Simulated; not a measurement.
Run report: Si, molecular dynamics (part 2 of 2)

Continued. System: Si (Fd-3m, 16 atoms in the cell). Method: DFT PBEsol, scalar-relativistic, plane waves, PAW, no spin polarisation; cutoff 420 eV, 2×2×2 k-mesh, Fermi–Dirac smearing of 0.3 eV. The structure was built on a prototype by a generator; it need not be a known phase. It belongs to a series of runs on one base structure; here: dynamics from the start.

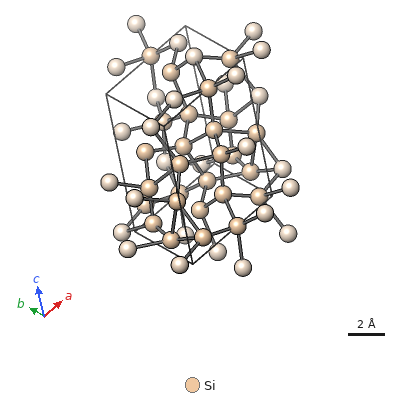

Figure 1. The geometry at step 43 of the log (ball-and-stick view of the cell of the calculation, seen slightly off an axis; neighbours outside the cell are drawn fainter).

## Trajectory as extended XYZ (Å, eV, eV/Å), 14 of the 81 frames kept, from step=0 to step=80
```
16
Lattice="0.0000 5.6890 5.6890 5.6890 0.0000 5.6890 5.6890 5.6890 0.0000" Properties=species:S:1:pos:R:3:forces:R:3 step=0 time_fs=0.0 energy=-9941.13340 temperature=3281.2
Si    0.0000    0.0000    0.0000    0.0000   0.0000   0.0000
Si    1.4222    1.4222    1.4222    0.0000   0.0000   0.0000
Si    2.8445    2.8445    0.0000    0.0000   0.0000   0.0000
Si    4.2667    4.2667    1.4222    0.0000   0.0000   0.0000
Si    2.8445    0.0000    2.8445    0.0000   0.0000   0.0000
Si    4.2667    1.4222    4.2667    0.0000   0.0000   0.0000
Si    5.6890    2.8445    2.8445    0.0000   0.0000   0.0000
Si    7.1112    4.2667    4.2667    0.0000   0.0000   0.0000
Si    0.0000    2.8445    2.8445    0.0000   0.0000   0.0000
Si    1.4222    4.2667    4.2667    0.0000   0.0000   0.0000
Si    2.8445    5.6890    2.8445    0.0000   0.0000   0.0000
Si    4.2667    7.1112    4.2667    0.0000   0.0000   0.0000
Si    2.8445    2.8445    5.6890    0.0000   0.0000   0.0000
Si    4.2667    4.2667    7.1112    0.0000   0.0000   0.0000
Si    5.6890    5.6890    5.6890    0.0000   0.0000   0.0000
Si    7.1112    7.1112    7.1112    0.0000   0.0000   0.0000
16
Lattice="0.0000 5.6890 5.6890 5.6890 0.0000 5.6890 5.6890 5.6890 0.0000" Properties=species:S:1:pos:R:3:forces:R:3 step=6 time_fs=9.0 energy=-9939.96417 temperature=2123.0
Si    0.0397   -0.0465   -0.0775    0.4260  -0.3385   0.9224
Si    1.3776    1.4830    1.4698   -0.1750  -0.0315  -0.9214
Si    2.8097    2.9244   -0.0898    0.7231  -0.7398   2.0910
Si    4.2821    4.2833    1.4534   -0.4257   0.5048  -0.6100
Si    2.6858    0.0501    2.8647    1.7806   0.1537  -0.3694
Si    4.3373    1.3210    4.3106   -0.5970   0.4934  -0.9152
Si    5.6233    2.8203    2.7668    0.7577  -0.1183   0.7604
Si    7.3256    4.1884    4.1895   -2.8990   0.6049  -0.3394
Si    0.0266    2.8977    2.8829   -0.5496  -0.4546   0.2439
Si    1.4940    4.1964    4.2301    0.3804   0.6333   0.2051
Si    2.8324    5.8144    2.8228    0.0392  -0.6599   0.2209
Si    4.1756    7.1615    4.3820    0.8356  -0.4163  -0.8400
Si    2.9591    2.7810    5.6631   -0.2978   0.3951   0.3190
Si    4.3288    4.2965    7.1622   -1.2370  -0.4911   0.4284
Si    5.5617    5.6405    5.7720    1.4029   0.7381  -0.9728
Si    7.0983    7.1555    7.0747   -0.1645  -0.2733  -0.2228
16
Lattice="0.0000 5.6890 5.6890 5.6890 0.0000 5.6890 5.6890 5.6890 0.0000" Properties=species:S:1:pos:R:3:forces:R:3 step=12 time_fs=18.0 energy=-9937.99108 temperature=1454.2
Si    0.0807   -0.0790   -0.1128    0.8065  -1.0109   1.3000
Si    1.2850    1.5176    1.4239    0.1520  -0.0929  -0.4841
Si    2.7874    2.9311   -0.1473    0.4303  -0.3232   3.3741
Si    4.3191    4.2650    1.5274   -1.5734   1.8210  -1.7418
Si    2.6347    0.0826    2.8744    2.2197   1.2241  -1.2368
Si    4.4075    1.2238    4.3051   -1.3740   1.2197  -1.1985
Si    5.5038    2.7808    2.6529    2.0369  -1.1554   1.7322
Si    7.4810    4.1369    4.0374   -3.7150  -0.2175  -0.2423
Si    0.0209    2.9295    2.9859   -0.8646  -0.6631  -0.5482
Si    1.5909    4.0814    4.2248    0.3720   1.6668   0.3628
Si    2.8366    5.9507    2.8471    0.1817  -1.4076   0.2722
Si    4.1548    7.2262    4.4672    1.4917  -1.2267  -1.3332
Si    3.0193    2.7549    5.6696    0.0478   0.2062   0.3318
Si    4.3621    4.3706    7.1806   -1.8038  -1.4160   1.2681
Si    5.5348    5.5827    5.7791    1.9290   1.7401  -1.6129
Si    7.1006    7.1769    7.0359   -0.3368  -0.3647  -0.2431
16
Lattice="0.0000 5.6890 5.6890 5.6890 0.0000 5.6890 5.6890 5.6890 0.0000" Properties=species:S:1:pos:R:3:forces:R:3 step=18 time_fs=27.0 energy=-9937.67729 temperature=1646.1
Si    0.1225   -0.1193   -0.1357    0.8722  -1.0844   1.5765
Si    1.1874    1.6041    1.4044    0.4438  -0.4663  -0.3502
Si    2.7920    2.8996   -0.0888   -0.5358   0.7487   2.4027
Si    4.2473    4.2621    1.5077   -0.9614   1.5395  -1.3934
Si    2.6366    0.1819    2.8465    1.7034   0.9071  -0.9889
Si    4.5040    1.1408    4.2371   -1.9707   1.7591  -0.9814
Si    5.4444    2.7000    2.5795    2.0054  -0.6836   1.3960
Si    7.5743    4.0849    3.8878   -2.8007  -0.8427   0.3691
Si   -0.0476    2.9557    3.0368   -0.3313  -0.1557  -0.3818
Si    1.7031    4.0501    4.2595   -0.6931   1.7748  -0.4189
Si    2.8893    6.0015    2.8853   -0.3234  -1.6706  -0.2382
Si    4.1281    7.2483    4.4595    2.0748  -1.3740  -0.8430
Si    3.0250    2.7638    5.6746    0.7805  -0.3505   0.5265
Si    4.3005    4.4152    7.2228   -1.0885  -0.9724   0.5701
Si    5.5999    5.5390    5.7432    1.1739   1.4492  -1.0321
Si    7.1305    7.1854    7.0240   -0.3493  -0.5783  -0.2130
16
Lattice="0.0000 5.6890 5.6890 5.6890 0.0000 5.6890 5.6890 5.6890 0.0000" Properties=species:S:1:pos:R:3:forces:R:3 step=25 time_fs=37.5 energy=-9937.68628 temperature=1987.8
Si    0.1512   -0.2409   -0.1521    0.2668  -0.2093   1.4736
Si    1.0469    1.7016    1.3663    0.6910  -1.2309  -0.1163
Si    2.8074    2.7658    0.1121   -0.9063   1.4369   0.1333
Si    4.2016    4.2296    1.4275   -0.0337   0.8935  -0.2132
Si    2.6641    0.3390    2.8066    0.4424  -0.4142  -0.2768
Si    4.5728    1.0643    4.1571   -1.6956   1.6800  -0.3647
Si    5.4631    2.6106    2.5627    1.3891   0.4333   0.8032
Si    7.5628    4.0478    3.8268   -1.6348  -0.3637   0.8706
Si   -0.1183    2.9870    3.0279   -0.0082   0.5040   0.2101
Si    1.7914    4.1377    4.2966   -1.2105   1.0526  -1.0401
Si    2.9366    5.9658    2.9296   -0.7657  -1.3119  -0.9037
Si    4.1497    7.2342    4.4723    1.8925  -1.0764  -0.4637
Si    3.0802    2.8081    5.6465    0.6113  -0.7310   0.9493
Si    4.1894    4.5195    7.3108    0.0649  -0.8123  -0.5276
Si    5.6985    5.4873    5.6961    0.3108   0.9219  -0.3852
Si    7.0917    7.1808    6.9686    0.5860  -0.7726  -0.1489
16
Lattice="0.0000 5.6890 5.6890 5.6890 0.0000 5.6890 5.6890 5.6890 0.0000" Properties=species:S:1:pos:R:3:forces:R:3 step=31 time_fs=46.5 energy=-9936.84775 temperature=2473.1
Si    0.2950   -0.3316   -0.1502   -1.1249   0.7701   1.4243
Si    0.9210    1.7361    1.3810    1.2363  -1.4524  -0.6872
Si    2.8535    2.6598    0.3023   -0.3346   0.6381  -1.2518
Si    4.1991    4.2663    1.3813    0.4916   0.3342   0.4665
Si    2.6388    0.4359    2.7427   -0.0006  -0.7307   0.3701
Si    4.6381    0.9806    4.0996   -1.6401   0.6787   0.5508
Si    5.4247    2.5300    2.6390    1.4974   1.4891  -0.5568
Si    7.4428    4.0316    3.8210   -1.0828   0.0009   0.9907
Si   -0.1075    3.0241    3.0006   -0.3048   0.8504   0.8931
Si    1.8713    4.1963    4.3088   -0.7422   0.3312  -1.4450
Si    2.9278    5.9824    2.8829   -0.5990  -1.1683  -0.9555
Si    4.2469    7.1506    4.4079    0.8510  -0.1260   0.4981
Si    3.1378    2.8463    5.6761    0.4309  -0.7408   0.8688
Si    4.1194    4.6001    7.3992    0.8356  -0.9983  -1.1907
Si    5.7638    5.4023    5.6235    0.0345   0.8801  -0.0890
Si    7.0729    7.1990    6.9058    0.4516  -0.7563   0.1136
16
Lattice="0.0000 5.6890 5.6890 5.6890 0.0000 5.6890 5.6890 5.6890 0.0000" Properties=species:S:1:pos:R:3:forces:R:3 step=37 time_fs=55.5 energy=-9935.60675 temperature=2003.6
Si    0.4868   -0.4292   -0.1369   -3.2421   1.9978   1.9618
Si    0.8095    1.6948    1.4076    1.4132  -1.1809  -1.1383
Si    2.8812    2.5812    0.4743    0.0461  -0.1502  -1.3584
Si    4.1953    4.3182    1.3232    0.7143   0.0874   0.7483
Si    2.6091    0.5229    2.6454    0.2833  -1.0471   0.5340
Si    4.6200    0.9351    4.0729   -1.4096  -0.4401   1.4770
Si    5.4016    2.4630    2.7097    1.4119   2.4608  -1.4358
Si    7.2678    4.0502    3.8368   -0.7245   0.2202   0.7068
Si   -0.1170    3.0888    2.9509   -0.0813   0.6619   1.4114
Si    1.9566    4.2660    4.3272    0.3413  -0.5116  -2.5803
Si    2.9004    6.0292    2.8129    0.1679  -0.9682  -0.3605
Si    4.4016    7.1017    4.3638   -0.3327   0.2049   0.5093
Si    3.1586    2.8766    5.6991    0.4143  -0.9173   0.9363
Si    4.1339    4.6079    7.4101    0.4879  -0.5255  -1.3573
Si    5.8063    5.3989    5.5831   -0.0172   0.7451   0.0634
Si    7.0409    7.2118    6.9201    0.5273  -0.6372  -0.1179
16
Lattice="0.0000 5.6890 5.6890 5.6890 0.0000 5.6890 5.6890 5.6890 0.0000" Properties=species:S:1:pos:R:3:forces:R:3 step=43 time_fs=64.5 energy=-9934.89704 temperature=1990.3
Si    0.5892   -0.4141   -0.1118   -3.4746   1.7385   1.7613
Si    0.7659    1.6103    1.3842    0.9581  -0.3967  -0.7555
Si    2.9145    2.5321    0.5933    0.2767  -0.5652  -1.0036
Si    4.1425    4.3967    1.2768    0.9278   0.1325   0.7938
Si    2.6323    0.5860    2.5445    0.4755  -1.2606   0.2666
Si    4.5063    0.8801    4.0356   -0.8850  -0.5187   1.7442
Si    5.3973    2.4172    2.7527    1.2441   2.4056  -1.6101
Si    7.0567    4.0363    3.8584   -0.2288   0.2300   0.2123
Si   -0.1030    3.1818    2.9041    0.8674  -0.7512   1.7809
Si    2.0462    4.3055    4.3091   -0.0681  -0.1839  -2.7505
Si    2.9035    6.1035    2.8385    0.5902  -1.0307  -0.2491
Si    4.5131    7.0950    4.4124   -0.9588   0.8486  -0.1195
Si    3.1475    2.9199    5.7010    0.6295  -1.3446   1.2035
Si    4.2355    4.5610    7.4007   -0.6496   0.6114  -1.8870
Si    5.8711    5.4547    5.5069   -0.1712   0.2107   0.6992
Si    7.0501    7.1716    6.9194    0.4667  -0.1257  -0.0865
16
Lattice="0.0000 5.6890 5.6890 5.6890 0.0000 5.6890 5.6890 5.6890 0.0000" Properties=species:S:1:pos:R:3:forces:R:3 step=49 time_fs=73.5 energy=-9934.95632 temperature=2533.2
Si    0.5751   -0.3652   -0.0726   -2.2993   0.3605   0.3045
Si    0.7478    1.4755    1.3952    0.3398   0.6280  -0.3310
Si    2.9612    2.4383    0.6980    0.5492  -0.2303  -0.7592
Si    4.1394    4.4500    1.2948    0.8245  -0.0227   0.6137
Si    2.6669    0.6158    2.4232    0.6669  -1.3328   0.1488
Si    4.3585    0.8344    4.0294   -0.0805   0.0880   1.8011
Si    5.4687    2.3715    2.8123    0.7384   1.5249  -1.3348
Si    6.8482    4.0619    3.8825    0.3361  -0.0735  -0.3655
Si   -0.0554    3.2281    2.8700    1.2334  -1.4142   1.8582
Si    2.0604    4.2419    4.1945   -0.8133   0.4312  -1.3239
Si    2.9172    6.2224    2.8201    0.8112  -1.7552   0.2297
Si    4.5333    7.1157    4.4525   -0.9985   1.1828  -0.3868
Si    3.2217    2.9152    5.7314   -0.0309  -1.2080   0.3616
Si    4.2851    4.5160    7.3264   -0.9476   1.0153  -1.8455
Si    5.8992    5.4825    5.4825   -0.6346   0.0599   1.0750
Si    7.0907    7.0775    6.8994    0.3052   0.7462  -0.0460
16
Lattice="0.0000 5.6890 5.6890 5.6890 0.0000 5.6890 5.6890 5.6890 0.0000" Properties=species:S:1:pos:R:3:forces:R:3 step=55 time_fs=82.5 energy=-9934.42367 temperature=2568.7
Si    0.5166   -0.3440    0.0034   -1.5568  -1.1443  -1.3097
Si    0.7993    1.3397    1.4167   -0.3369   2.0028   0.4579
Si    3.0436    2.3740    0.7854    0.4907   0.1686  -1.0374
Si    4.1532    4.4492    1.3479    0.8079   0.2239   0.6625
Si    2.7387    0.6050    2.3096    1.2621  -1.6512   0.6619
Si    4.2241    0.7463    4.1345    0.7192   1.0926   1.1990
Si    5.5614    2.3320    2.8486   -0.5842  -0.2677  -0.8608
Si    6.6561    4.0474    3.8580    0.8579   0.3488  -0.4254
Si   -0.0566    3.2209    2.8244    0.9928  -1.4085   1.4018
Si    2.0383    4.2359    3.9649   -0.6535   0.3007   0.4421
Si    2.9143    6.3824    2.8410    0.1918  -2.2680  -0.2639
Si    4.4717    7.1053    4.4635   -0.2313   1.4499  -0.0069
Si    3.2901    2.8928    5.7629   -1.1815  -1.2880  -1.2477
Si    4.3148    4.4810    7.1494   -0.4191   1.1490  -0.8081
Si    5.9525    5.5202    5.4783   -1.4910  -0.5784   0.3554
Si    7.0539    6.9836    6.8399    1.1319   1.8698   0.7793
16
Lattice="0.0000 5.6890 5.6890 5.6890 0.0000 5.6890 5.6890 5.6890 0.0000" Properties=species:S:1:pos:R:3:forces:R:3 step=62 time_fs=93.0 energy=-9933.79038 temperature=2371.2
Si    0.3871   -0.3524   -0.0146   -0.9706  -0.9694  -1.5502
Si    0.9250    1.2397    1.4703   -1.1012   1.9141   0.1832
Si    3.0721    2.3033    0.8133    0.8460   1.1179  -0.8876
Si    4.2334    4.5382    1.4014    0.2476  -0.2352   0.7472
Si    2.8526    0.5446    2.2746    1.9383  -1.9112   1.1086
Si    4.0966    0.6448    4.3260    0.8828   1.4398   0.7112
Si    5.6087    2.2198    2.9119   -1.2804  -1.8009  -0.8914
Si    6.4768    4.0020    3.7445    0.8690   1.9183   0.1763
Si   -0.0568    3.1106    2.8249    0.4018  -0.5696   0.3975
Si    1.9846    4.2385    3.7673   -0.2452   0.1950   1.1639
Si    2.9213    6.5555    2.8605   -0.3282  -2.2859  -0.6946
Si    4.4445    7.1946    4.4895    0.2747   0.9311   0.3651
Si    3.3647    2.8354    5.7495   -1.8743  -1.7297  -1.9443
Si    4.3663    4.4574    6.9480    0.2065   0.7966   0.9571
Si    5.9547    5.5428    5.5029   -1.6264  -1.2834  -1.2625
Si    7.0053    6.9340    6.8204    1.7594   2.4724   1.4206
16
Lattice="0.0000 5.6890 5.6890 5.6890 0.0000 5.6890 5.6890 5.6890 0.0000" Properties=species:S:1:pos:R:3:forces:R:3 step=68 time_fs=102.0 energy=-9933.73087 temperature=2039.4
Si    0.2670   -0.3146   -0.0330    0.1640  -0.2337  -1.6260
Si    1.0162    1.1692    1.5960   -1.7544   1.2829  -0.6241
Si    3.0634    2.3297    0.7877    0.9337   0.9617  -0.3118
Si    4.3186    4.6235    1.3884   -0.6166  -0.6602   1.3715
Si    2.9581    0.4778    2.2559    2.5864  -1.4837   1.0020
Si    3.9494    0.6061    4.4840    0.7490   1.3374   0.3468
Si    5.5659    2.1671    2.9922   -0.8729  -1.8712  -0.9363
Si    6.3592    4.0557    3.6832    0.5520   1.8550  -0.1550
Si   -0.0277    3.0091    2.8246    0.2642   0.0610  -0.0055
Si    1.9160    4.2360    3.6825    0.0549   0.2741   1.3632
Si    2.8520    6.5938    2.8185    0.7832  -2.1847   0.5965
Si    4.4902    7.2989    4.5070   -0.3656   0.1090   0.0854
Si    3.3642    2.8073    5.7158   -1.9160  -1.3939  -1.7776
Si    4.4844    4.4394    6.8397   -0.6371  -0.2047   1.8950
Si    5.9497    5.5328    5.5230   -0.7424  -0.3364  -1.9506
Si    7.0819    6.9170    6.8082    0.8176   2.4871   0.7266
16
Lattice="0.0000 5.6890 5.6890 5.6890 0.0000 5.6890 5.6890 5.6890 0.0000" Properties=species:S:1:pos:R:3:forces:R:3 step=74 time_fs=111.0 energy=-9934.27021 temperature=2148.5
Si    0.1912   -0.2064   -0.0794    0.5508  -0.2215  -1.0668
Si    1.0645    1.1039    1.7067   -0.7649   0.3237  -0.6954
Si    3.0594    2.3794    0.7603    0.5486   0.7702   0.4964
Si    4.3042    4.6752    1.4125   -0.4855  -0.6066   1.2740
Si    3.1429    0.4163    2.2355    1.4303  -0.3396   0.8112
Si    3.8442    0.6164    4.6297    0.3424   0.8432  -0.2167
Si    5.4864    2.0940    3.0672   -0.0905  -0.5662  -0.6200
Si    6.2899    4.1740    3.6604    0.0050   0.2943  -1.1812
Si    0.0440    2.9343    2.8317   -0.1673   0.4365   0.1096
Si    1.9202    4.1972    3.6800    0.1699   0.3887   1.3351
Si    2.8076    6.5810    2.8234    1.0861  -2.0981   1.2628
Si    4.4744    7.3820    4.6297   -0.0936  -0.2372  -0.7930
Si    3.2973    2.7887    5.6230   -1.4725  -0.2288  -1.2064
Si    4.5626    4.4408    6.7948   -0.9255  -1.3436   1.7592
Si    5.9544    5.5683    5.4755   -0.6452   0.3263  -1.5088
Si    7.1992    6.8988    6.7316    0.5118   2.2586   0.2399
16
Lattice="0.0000 5.6890 5.6890 5.6890 0.0000 5.6890 5.6890 5.6890 0.0000" Properties=species:S:1:pos:R:3:forces:R:3 step=80 time_fs=120.0 energy=-9934.50030 temperature=2944.6
Si    0.1384   -0.1254   -0.1878    1.1154  -0.2773  -0.0927
Si    1.1139    1.0837    1.7465    0.1922  -0.7493  -0.8848
Si    3.0563    2.3928    0.7292   -0.1695   0.8945   1.4828
Si    4.2905    4.6824    1.4162   -0.2085  -0.3610   0.9400
Si    3.3665    0.3358    2.1775   -0.1241   0.9727   1.2010
Si    3.7575    0.5831    4.7531   -0.3456   0.4989  -0.8256
Si    5.3459    2.0352    3.1216    0.2078   0.1280  -0.3454
Si    6.2695    4.3239    3.6089   -0.1200  -1.0299  -2.4062
Si    0.0577    2.8567    2.8153    0.0185   0.9648   0.6936
Si    1.9769    4.1775    3.6999   -0.5548   0.2377   0.7491
Si    2.7901    6.4807    2.8473    1.1264  -1.8287   1.3593
Si    4.4473    7.4605    4.7519    0.6928  -0.7580  -2.0023
Si    3.1700    2.8029    5.4732   -0.4107   0.5564  -0.2073
Si    4.6657    4.3921    6.8334   -0.5746  -1.8154   0.3002
Si    5.9646    5.6032    5.3774   -0.9684   1.0750   0.4571
Si    7.3054    6.8968    6.6871    0.1232   1.4915  -0.4187
```

This output came from the following input.

## Input
```yaml
crystal:
  lattice:
    - [0.0, 5.688954, 5.688954]
    - [5.688954, 0.0, 5.688954]
    - [5.688954, 5.688954, 0.0]
  atoms:
    - { symbol: Si, position: [0.0, 0.0, 0.0] }
    - { symbol: Si, position: [0.125, 0.125, 0.125] }
    - { symbol: Si, position: [0.0, 0.0, 0.5] }
    - { symbol: Si, position: [0.125, 0.125, 0.625] }
    - { symbol: Si, position: [0.0, 0.5, 0.0] }
    - { symbol: Si, position: [0.125, 0.625, 0.125] }
    - { symbol: Si, position: [0.0, 0.5, 0.5] }
    - { symbol: Si, position: [0.125, 0.625, 0.625] }
    - { symbol: Si, position: [0.5, 0.0, 0.0] }
    - { symbol: Si, position: [0.625, 0.125, 0.125] }
    - { symbol: Si, position: [0.5, 0.0, 0.5] }
    - { symbol: Si, position: [0.625, 0.125, 0.625] }
    - { symbol: Si, position: [0.5, 0.5, 0.0] }
    - { symbol: Si, position: [0.625, 0.625, 0.125] }
    - { symbol: Si, position: [0.5, 0.5, 0.5] }
    - { symbol: Si, position: [0.625, 0.625, 0.625] }
basis:
  ecutwfc: 420.0
kpoints:
  mp_grid: { grid: [2, 2, 2] }
hamiltonian:
  xc: pbesol
scf:
  occupations: { method: fermi_dirac, width: 0.3 }
  lower_state_search: "off"
md:
  timestep: 1.5
  n_steps: 80
  ensemble: nvt_langevin
  temperature: 3500.0
  initial_velocities: maxwell_boltzmann
  seed: 826780
  friction: 0.02
```

Launched with:
```bash
dft run input.yaml --threads 1 --pin off --max-ram 3072MiB --backend cpu --events-out ev --progress --plain --runs-dir out
```

## Key numbers

```json
{"quantity": "outcome", "value": "finished"}
{"quantity": "mean temperature over the second half", "value": "2403 K"}
{"quantity": "trajectory", "value": "80 steps, 120 fs"}
{"quantity": "ensemble", "value": "nvt_langevin"}
{"quantity": "temperature in the input", "value": "3500.0 K"}
{"quantity": "time step", "value": "1.5 fs"}
{"quantity": "space group of the start (tolerance 0.01 Å)", "value": "Fd-3m (227)"}
{"quantity": "electrons treated", "value": "64"}
{"quantity": "potential energy (free energy of the electrons) (last step)", "value": "−9934.5003 eV"}
{"quantity": "Fermi energy (last step)", "value": "4.991 eV"}
{"quantity": "largest force (length of the vector) (last step)", "value": "2.620 eV/Å"}
{"quantity": "hardware", "value": "1 thread of Arm Neoverse V2, 128 GiB of memory available, shared host"}
{"quantity": "wall time", "value": "8 min"}
{"quantity": "peak memory", "value": "0.7 GiB"}
```

## Remarks

So short a trajectory is not equilibrated. The logged temperature at the start can lie below the typed one, since it is counted over all degrees of freedom. The mean temperature stays far from the 3500 K of the thermostat over the second half: the run isn't equilibrated.
